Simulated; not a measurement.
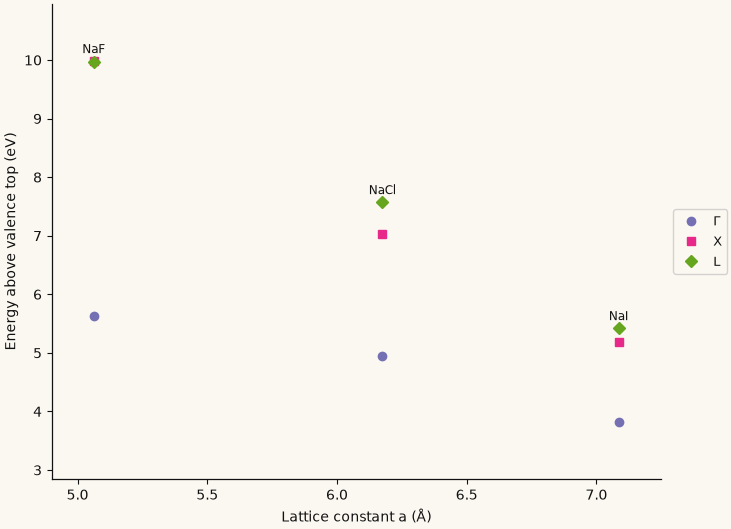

Lowest conduction level at each named k point, counted from the valence-band top at Γ, for three zincblende crystals against the lattice constant, each in a cell relaxed with r2SCAN. All by the program with PBE, without spin-orbit coupling, no moments; potentials: built-in PAW set.

Question: How does the value at Γ change from F to I?

Answer: NaF 5.63, NaCl 4.94 and NaI 3.83 eV: it falls at each step to the heavier element.

Question: With the valence top at Γ, which of these have their lowest conduction level there too?

Answer: NaF, NaCl and NaI (direct among these points).

```csv
compound,a (Å),k mesh,Γ (eV),X (eV),L (eV)
NaF,5.063,8×8×8,5.63,9.98,9.97
NaCl,6.175,8×8×8,4.94,7.03,7.57
NaI,7.086,6×6×6,3.83,5.19,5.42
```

LDA, GGA and most meta-GGA functionals understate gaps. The usual form of NaF is rocksalt. The usual form of NaCl is rocksalt. NaI: spin-orbit coupling is left out, which matters for I. The usual form of NaI is rocksalt.

Wall-clock times with 2 atoms in the input: PBE band structure, 0.95 s on 2 threads; PBE single point (2 runs), 0.95 to 2.2 s each on 2 to 4 threads. They ran on Arm Neoverse V2 (where recorded). This isn't a like-for-like benchmark. Some hosts were shared, so the times are rough. The program was a development build.
